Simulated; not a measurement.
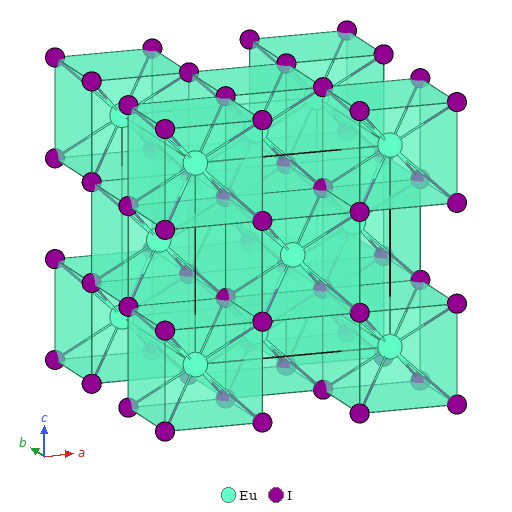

System: EuI₂, space group Fm-3m (No. 225) (cell built by us, not taken from a database). The picture shows the conventional cell.

Starting cell:
```cif
data_structure
_symmetry_space_group_name_H-M 'P 1'
_symmetry_Int_Tables_number 1
_cell_length_a 5.5125
_cell_length_b 5.5125
_cell_length_c 5.5125
_cell_angle_alpha 60.000
_cell_angle_beta 60.000
_cell_angle_gamma 60.000
_cell_volume 118.45
loop_
_atom_site_label
_atom_site_type_symbol
_atom_site_fract_x
_atom_site_fract_y
_atom_site_fract_z
_atom_site_occupancy
Eu1 Eu 0.00000 0.00000 0.00000 1
I1 I 0.25000 0.25000 0.25000 1
I2 I 0.75000 0.75000 0.75000 1
```

How it was computed, with an electronic-structure code: plane-wave density functional theory, PAW datasets, Gaussian smearing 0.05 eV: equation of state, the given cell scaled in volume with shape and atoms relaxed at each volume (as far as symmetry leaves them free); third-order Birch-Murnaghan fit. Level: PBEsol, collinear spin. The state reached is ferromagnetic.

PAW set soft_2; wave cutoff 420 eV; k mesh 8×8×8.

V(given) is 39.48 Å³/atom.

Predict the energy above the given cell and pressure against V/V(given). The V/V(given) takes the values 0.96, 0.98, 1.00, 1.02, 1.04.

A third-order Birch–Murnaghan fit gives V0 = 39.52 Å³/atom, B0 = 26.1 GPa and B′ = 4.6. The energy above the given cell is 5.86 meV/atom at V/V(given) 0.96 and 4.55 meV/atom at 1.04; the lowest computed point is at V/V(given) 1.00 (0.00 meV/atom). The pressure falls from 1.202 GPa at V/V(given) 0.96 to −0.915 GPa at 1.04, and changes sign near 1.00.

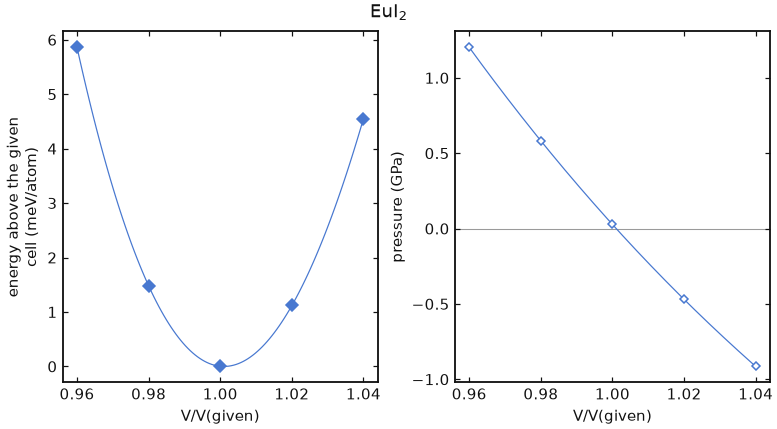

Limits of the calculation: not tested for a lower state.

Run times: 5 of the runs behind this (inputs of 3 atoms) took 5.2 to 12 s of wall time each (median 6.8 s), on 4 threads (processor not recorded). The program was a development build.
